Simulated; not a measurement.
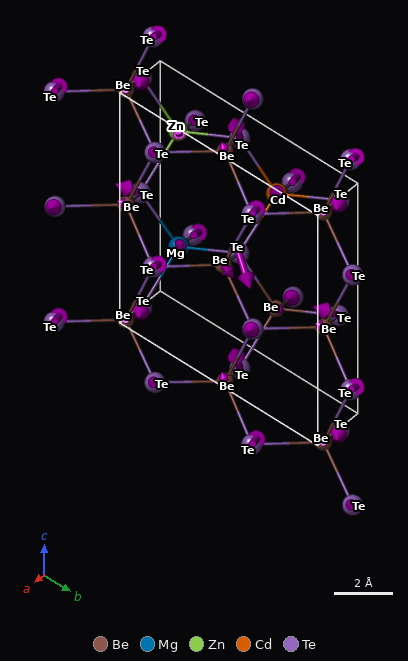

This is a relaxation of crystalline MgBe5ZnCdTe8 (a generated structure, set up in P1) (coarse preliminary run). The starting structure is drawn; purple arrows show the displacements (the part carried along by the change of the cell is left out), 5 times their true length.

Style: ball-and-stick. Shown: the cell of the calculation (origin shifted), slightly off an axis.

Case: elements placed on the wurtzite lattice with unlike neighbours.

Theory: DFT PBEsol, scalar-relativistic, plane waves, PAW.

The input:
```yaml
crystal:
  lattice:
    - [0.0, 0.0, -6.58388858]
    - [4.06412874, 7.03927746, 0.0]
    - [4.06412876, -7.03927746, 0.0]
  atoms:
    - { symbol: Be, position: [0.9984353316, 0.1709771312, 0.3340112001] }
    - { symbol: Be, position: [0.0015135733, 0.1618477634, 0.8365856029] }
    - { symbol: Be, position: [0.0004054677, 0.6688187183, 0.3341602994] }
    - { symbol: Be, position: [0.9944705577, 0.6691406636, 0.833837391] }
    - { symbol: Be, position: [0.5061239802, 0.3276585933, 0.6651672393] }
    - { symbol: Mg, position: [0.5009179326, 0.8348515798, 0.6702803589] }
    - { symbol: Zn, position: [0.5049351071, 0.8326466715, 0.1722437609] }
    - { symbol: Cd, position: [0.5032489818, 0.3314135263, 0.165703664] }
    - { symbol: Te, position: [0.6184282067, 0.1678561788, 0.3361892869] }
    - { symbol: Te, position: [0.622806385, 0.1635669466, 0.8351539812] }
    - { symbol: Te, position: [0.6207144611, 0.6711849536, 0.3353394866] }
    - { symbol: Te, position: [0.6224713747, 0.6661863193, 0.8320300268] }
    - { symbol: Te, position: [0.1154473891, 0.3345691695, 0.6649408796] }
    - { symbol: Te, position: [0.1243287612, 0.3319064881, 0.1629132584] }
    - { symbol: Te, position: [0.1255055059, 0.8320915988, 0.6672880447] }
    - { symbol: Te, position: [0.1216192148, 0.8411706501, 0.1702101866] }
  symmetry: { detect: false }
basis:
  ecutwfc: 420
kpoints:
  mp_grid: { grid: [2, 2, 2], shift: [0.5, 0.5, 0.5] }
hamiltonian:
  xc: pbesol
scf:
  occupations: { method: gaussian, width: 0.1 }
  lower_state_search: "off"
output:
  forces: true
  stress: true
  eigenvalues: true
relax:
  adjacent_minimum: "off"
  f_tol: 0.04
  max_steps: 50
  cell: { stress_tol: 0.3 }
```

Command:
```bash
dft run input.yaml --threads 4 --pin off --max-ram 9216MiB --backend cpu --events-out ev --progress --plain --runs-dir out
```

Atoms of which element are displaced furthest, and by how much?

Tellurium: up to 0.30 Å, against 0.12 Å for beryllium.

Describe the change and its energy.

The energy falls by 2.762 eV per cell of the calculation in 4 accepted moves (5 points after the start). Largest force component: 3.3 eV/Å at the start, 0.015 eV/Å at the end. The pressure goes from 7.42 to 0.01 GPa. The SCF was repeated once at an unchanged geometry on a basis and grid sized afresh for the cell, which shifted the energy by 5.1 meV per cell of the calculation at most. The atom that moves furthest relative to the cell is Te10 (0.30 Å along [3 2 −2]). By element the largest moves are Te 0.30 Å, Be 0.12 Å, Cd 0.11 Å, Zn 0.10 Å, Mg 0.09 Å. The drawn cell changes as follows: a 6.584 → 6.882 Å (+4.5 %), b 8.128 → 8.258 Å (+1.6 %), c 8.128 → 8.238 Å (+1.4 %), α 120.0° → 119.8°; the volume changes by +7.9 %. Some distances before and after: Cd8–Te10 2.456 → 2.737 Å, Cd8–Te9 2.471 → 2.734 Å, Mg6–Te15 2.472 → 2.732 Å, Cd8–Te14 2.495 → 2.747 Å. Among the angles between lasting bonds that change: Mg6–Te10–Cd8 110.5° → 96.6°, Zn7–Te9–Cd8 111.2° → 99.4°, Te9–Zn7–Te11 111.4° → 100.2°. The space group stays P1 (No. 1). Cost: 25 s on 4 threads of Intel(R) Xeon(R) 6975P-C (Granite Rapids) (shared host), peak memory 1.2 GiB.
